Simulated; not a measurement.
# Two runs on K2Te

System: K2Te (Fm-3m, 3 atoms in the cell).
Method of run 1: DFT, r2SCAN, plane waves, PAW, no spin polarisation.

The structure was built on a prototype by a generator. The geometry comes from this level: PBE. Text and figures count atoms from 1; the logs count them from 0 in places.

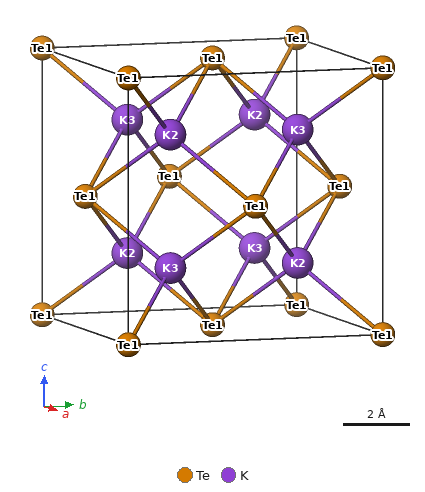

Figure 1. The input geometry (ball-and-stick view of the cell 4 times as large as that of the calculation, set on its symmetry axes, seen slightly off an axis; atoms are numbered from 1 in the order of the input). An atom can appear more than once, as a periodic image. Near neighbours in the periodic cell (some may lie outside the picture): Te has 8 K at 3.56 Å; K has 4 Te at 3.56 Å.

The input, run 1:
```yaml
crystal:
  lattice:
    - [0.0, 4.1148428186, 4.1148428186]
    - [4.1148428186, 0.0, 4.1148428186]
    - [4.1148428186, 4.1148428186, 0.0]
  atoms:
    - { symbol: Te, position: [0.0, 0.0, 0.0] }
    - { symbol: K, position: [0.25, 0.25, 0.25] }
    - { symbol: K, position: [0.75, 0.75, 0.75] }
kpoints:
  mp_grid: { grid: [6, 6, 6] }
hamiltonian:
  xc: r2scan
scf:
  occupations: { method: fermi_dirac, width: 0.02 }
relax:
  f_tol: 0.005
  cell: {}
```

Command:
```bash
dft run input.yaml --threads 2 --pin off --max-ram 2211MiB --backend cpu --events-out ev --progress --plain --runs-dir out
```

Hardware: 2 threads of Arm Neoverse V1, 24 GiB of memory available, shared host.

Output, shortened to warnings, some set-up lines, iterations and results (run 1):
```
Basis set: ecut = 500 eV, 3527 PW (Γ), exchange–correlation on 180×180×180 points (64 copies of the dense FFT grid, shifted against one another)
Symmetry: 48 space group operations
k-points: 16 of 216
Initial density: superposition of atomic densities (neutral atoms: chi_scale 0, normalization atom), corrected by the library's trained network
[...]
SCF iter   1: F=—  HF=-10083.440211 eV  |F-HF|=—  |Δ(HF+E_count)|=         —  Δρ=2.60e-3  dr2=7.79e-3  dr2_τ=1.45e-3  ethr=1.77e-3  ⟨swp⟩=6.9  Hψ=1908  notcnv=0
SCF iter   2: F=—  HF=-10083.458749 eV  |F-HF|=—  |Δ(HF+E_count)|=   1.85e-2  Δρ=1.17e-3  dr2=9.29e-4  dr2_τ=8.24e-5  ethr=2.29e-5  ⟨swp⟩=3.9  Hψ=809  notcnv=0
SCF iter   3: F=—  HF=-10083.459164 eV  |F-HF|=—  |Δ(HF+E_count)|=   4.14e-4  Δρ=4.67e-4  dr2=1.61e-4  dr2_τ=9.83e-6  ethr=2.73e-6  ⟨swp⟩=2.1  Hψ=673  notcnv=0
SCF iter   4: F=—  HF=-10083.459260 eV  |F-HF|=—  |Δ(HF+E_count)|=   9.61e-5  Δρ=1.03e-4  dr2=5.96e-6  dr2_τ=1.44e-6  ethr=4.72e-7  ⟨swp⟩=2.1  Hψ=407  notcnv=0
SCF iter   5: F=—  HF=-10083.459315 eV  |F-HF|=—  |Δ(HF+E_count)|=   5.54e-5  Δρ=1.05e-5  dr2=1.41e-7  dr2_τ=4.17e-8  ethr=1.75e-8  ⟨swp⟩=2.0  Hψ=608  notcnv=0
[... 21 lines ...]
SCF iter   2: F=—  HF=-10083.461096 eV  |F-HF|=—  |Δ(HF+E_count)|=   5.13e-5  Δρ=8.58e-6  dr2=1.01e-8  dr2_τ=9.84e-9  ethr=1.31e-10  ⟨swp⟩=2.9  Hψ=662  notcnv=0
SCF iter   3: F=—  HF=-10083.461096 eV  |F-HF|=—  |Δ(HF+E_count)|=   2.45e-8  Δρ=1.67e-6  dr2=1.58e-9  dr2_τ=4.30e-10  ethr=2.96e-11  ⟨swp⟩=2.0  Hψ=528  notcnv=0
SCF iter   4: F=-10083.461096 eV  HF=-10083.461096 eV  |F-HF|=7.28e-12  |Δ(HF+E_count)|=  4.73e-10  Δρ=1.09e-7  dr2=5.41e-12  dr2_τ=4.05e-12  ethr=1.00e-12  ⟨swp⟩=4.3  …
SCF 4 converged in 4 iterations: F = -10083.461096 eV  dr2 = 5.41e-12
relax step   4: F+E_penalty+E_count = -10083.46109608 eV  Δ(F+E_penalty+E_count) = +1.414e-4 eV  max|allowed force component| = 4.472e-17 eV/Å  Δτ_max = 0.0000 Å  P = +0.004 …
basis re-selected at this cell: Δ(F+E_penalty+E_count) = +1.414e-4 eV, ΔP = -0.001 GPa vs the last step (what re-selecting the basis moved, of the pressure what is left beyond the Pulay correction that the steps carried, after the strain that the cell walked since its last selection, with what the …
SCF converged after 4 iterations
Free energy (F): -10083.461096 eV
Harris-Foulkes:  -10083.461096 eV  (|F-HF|=7.28e-12)
Internal energy: -10083.461096 eV  (E = F + TS)
E sigma→0 (E₀):  -10083.461096 eV
Fermi energy:    3.611760 eV
--- Per-component energies (eV) ---
  E_band       = -575.108312
  E_kinetic    = 688.686480
  E_local      = -3104.929832  (includes V_loc(G=0)·N_el)
  E_nonlocal   = -284.624030
  E_hartree    = 1512.282937
  E_xc         = -383.427046
  E_vxc        = -484.753922  (∫ρ·V_xc dr)
  E_paw        = -6263.044517  (= ΣΔE_a)
  E_vpaw       = -443.284432  (= ΣTr[D̂ρ^β])
  E_aug_tail   = -0.000042  (compensation charges beyond the density's cutoff)
  E_vtau       = 29.231508  (kinetic-family band-sum trace: ∫τ·v_τ [+ j·A + Jᵃ·Aᵃ] dr)
  E_ewald      = -2248.297532
  E_core_change = -0.107515  (= ΣΔE_core)
  E_smearing   = -0.000000  (= −TS)
  E_closure    = 0.000000  (closes the sum)
  Σ components = -10083.461096   (vs F -10083.461096, Δ=0.00e0)
--- Forces (eV/Å), atoms counted from 1 ---
  atom   1  Te    -0.00000000     0.00000000    -0.00000000
  atom   2  K      0.00000000     0.00000000     0.00000000
  atom   3  K     -0.00000000    -0.00000000    -0.00000000
  max |Σ_I F_I| component: 1.62e-17 eV/Å
--- Stress (GPa, compression-positive) ---
        0.003609       0.000000       0.000000
        0.000000       0.003609       0.000000
        0.000000       0.000000       0.003609
  P = ⅓ Tr σ = 0.0036 GPa (0.036 kbar)
--- Relaxed structure (3 steps of the walk, 3 accepted, 1 SCFs on fresh bases) ---
  F+E_penalty+E_count = -10083.46109608 eV   max|allowed force component| = 4.472e-17 eV/Å   (the final SCF, on the basis selected at the relaxed cell)
  cell:  # Å, volume = 136.9235 Å³
    - [3.094169642925098e-34, 4.09087343744672, 4.09087343744672]
    - [4.09087343744672, 2.6432242420645874e-34, 4.09087343744672]
    - [4.09087343744672, 4.09087343744672, 3.235611000381208e-35]
  atoms:
    - { symbol: Te, position: [1.596714637190307e-34, -1.1814875737784763e-34, -1.6982868151286215e-34] }
[...]
```

For run 2 the input was changed thus:
```diff
-  xc: r2scan
+  xc: lda
```

Predict how the results change.

The total energies belong to different methods, so their difference says nothing on which is more stable or more accurate. The volume per atom goes from 45.64 to 41.57 Å³. The functional changes from r2SCAN to LDA. The SCF takes 27 iterations over all geometry steps against 23. The default cutoff goes from 500 to 420 eV with the change. On the same kind of shared host run 2 took about 0.38 times as long.

Output, shortened to warnings, some set-up lines, iterations and results (run 2):
```
Basis set: ecut = 420 eV, 2733 PW (Γ)
Symmetry: 48 space group operations
k-points: 16 of 216
Initial density: superposition of atomic densities (neutral atoms: chi_scale 0, normalization atom), corrected by the library's trained network
[...]
SCF iter   1: F=—  HF=-9822.758196 eV  |F-HF|=—  |Δ(HF+E_count)|=         —  Δρ=4.20e-3  dr2=1.20e-2  ethr=1.77e-3  ⟨swp⟩=7.3  Hψ=1892  notcnv=0
SCF iter   2: F=—  HF=-9822.754706 eV  |F-HF|=—  |Δ(HF+E_count)|=   3.49e-3  Δρ=2.07e-3  dr2=2.31e-3  ethr=3.52e-5  ⟨swp⟩=2.0  Hψ=562  notcnv=0
SCF iter   3: F=—  HF=-9822.754335 eV  |F-HF|=—  |Δ(HF+E_count)|=   3.71e-4  Δρ=1.97e-4  dr2=1.33e-4  ethr=6.79e-6  ⟨swp⟩=2.0  Hψ=506  notcnv=0
SCF iter   4: F=—  HF=-9822.754303 eV  |F-HF|=—  |Δ(HF+E_count)|=   3.25e-5  Δρ=5.82e-5  dr2=8.39e-6  ethr=3.90e-7  ⟨swp⟩=2.0  Hψ=400  notcnv=0
SCF iter   5: F=—  HF=-9822.754301 eV  |F-HF|=—  |Δ(HF+E_count)|=   1.57e-6  Δρ=1.18e-5  dr2=2.64e-7  ethr=2.47e-8  ⟨swp⟩=2.0  Hψ=608  notcnv=0
[... 27 lines ...]
SCF iter   3: F=—  HF=-9822.830052 eV  |F-HF|=—  |Δ(HF+E_count)|=   1.93e-8  Δρ=6.35e-6  dr2=5.16e-8  ethr=6.32e-10  ⟨swp⟩=2.0  Hψ=400  notcnv=0
SCF iter   4: F=—  HF=-9822.830052 eV  |F-HF|=—  |Δ(HF+E_count)|=   1.56e-8  Δρ=2.17e-6  dr2=1.35e-9  ethr=1.52e-10  ⟨swp⟩=3.0  Hψ=491  notcnv=0
SCF iter   5: F=-9822.830052 eV  HF=-9822.830052 eV  |F-HF|=1.82e-12  |Δ(HF+E_count)|=  2.18e-10  Δρ=1.54e-7  dr2=1.26e-11  ethr=1.00e-12  ⟨swp⟩=5.0  Hψ=1761  notcnv=0
SCF 5 converged in 5 iterations: F = -9822.830052 eV  dr2 = 1.26e-11
relax step   5: F+E_penalty+E_count = -9822.83005217 eV  Δ(F+E_penalty+E_count) = +7.634e-4 eV  max|allowed force component| = 7.093e-17 eV/Å  Δτ_max = 0.0000 Å  P = -0.034 …
basis re-selected at this cell: Δ(F+E_penalty+E_count) = +7.634e-4 eV, ΔP = -0.004 GPa vs the last step (what re-selecting the basis moved, of the pressure what is left beyond the Pulay correction that the steps carried, after the strain that the cell walked since its last selection, with what the …
SCF converged after 5 iterations
Free energy (F): -9822.830052 eV
Harris-Foulkes:  -9822.830052 eV  (|F-HF|=1.82e-12)
Internal energy: -9822.830052 eV  (E = F + TS)
E sigma→0 (E₀):  -9822.830052 eV
Fermi energy:    3.944272 eV
--- Per-component energies (eV) ---
  E_band       = -533.070776
  E_kinetic    = 690.385044
  E_local      = -2998.171014  (includes V_loc(G=0)·N_el)
  E_nonlocal   = -273.101677
  E_hartree    = 1462.721367
  E_xc         = -390.254643
  E_vxc        = -432.561691  (∫ρ·V_xc dr)
  E_paw        = -5996.260219  (= ΣΔE_a)
  E_vpaw       = -445.064106  (= ΣTr[D̂ρ^β])
  E_aug_tail   = -0.000192  (compensation charges beyond the density's cutoff)
  E_ewald      = -2319.342380
  E_core_change = 1.193661  (= ΣΔE_core)
  E_smearing   = -0.000000  (= −TS)
  E_closure    = 0.000000  (closes the sum)
  Σ components = -9822.830052   (vs F -9822.830052, Δ=0.00e0)
--- Forces (eV/Å), atoms counted from 1 ---
  atom   1  Te    -0.00000000     0.00000000     0.00000000
  atom   2  K      0.00000000     0.00000000     0.00000000
  atom   3  K     -0.00000000    -0.00000000    -0.00000000
  max |Σ_I F_I| component: 5.09e-17 eV/Å
--- Stress (GPa, compression-positive) ---
       -0.034413       0.000000      -0.000000
        0.000000      -0.034413       0.000000
       -0.000000       0.000000      -0.034413
  P = ⅓ Tr σ = -0.0344 GPa (-0.344 kbar)
--- Relaxed structure (4 steps of the walk, 4 accepted, 1 SCFs on fresh bases) ---
  F+E_penalty+E_count = -9822.83005217 eV   max|allowed force component| = 7.093e-17 eV/Å   (the final SCF, on the basis selected at the relaxed cell)
  cell:  # Å, volume = 124.7225 Å³
    - [1.0716204306683539e-33, 3.965564001773985, 3.965564001773985]
    - [3.965564001773985, 8.566594230305711e-34, 3.965564001773985]
    - [3.965564001773985, 3.965564001773985, 8.279979553455333e-34]
  atoms:
    - { symbol: Te, position: [5.255750775240154e-34, -4.602438526740914e-34, -4.576436049188706e-34] }
[...]
```

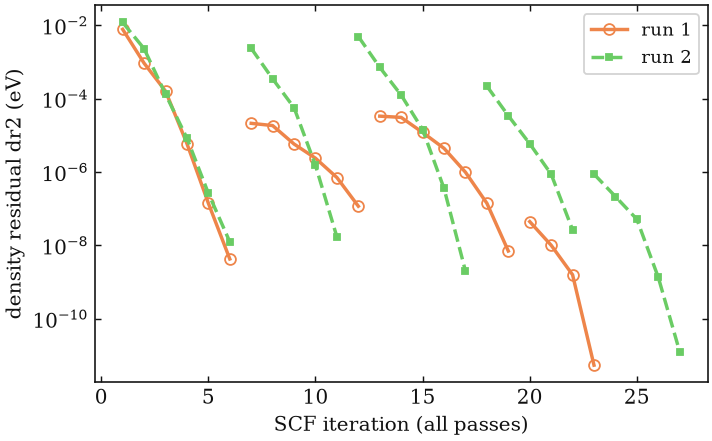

Figure 2. Convergence of the two runs: density residual dr2 against the SCF iteration. A break in a curve parts two SCF passes. Run 1 takes 23 iterations in all, and run 2 takes 27.

The two runs side by side:

| quantity | run 1 | run 2 |
| --- | --- | --- |
| outcome | converged | converged |
| free energy per atom (eV) | −3361.1537 | −3274.2767 |
| pressure (GPa) | 0.00 | −0.03 |
| volume per atom (Å³) | 45.64 | 41.57 |
| largest force (eV/Å) | 0.000 | 0.000 |
| SCF iterations | 23 | 27 |
| irreducible k-points | 16 | 16 |
| wall time (shared host) | 13 s | 5.1 s |
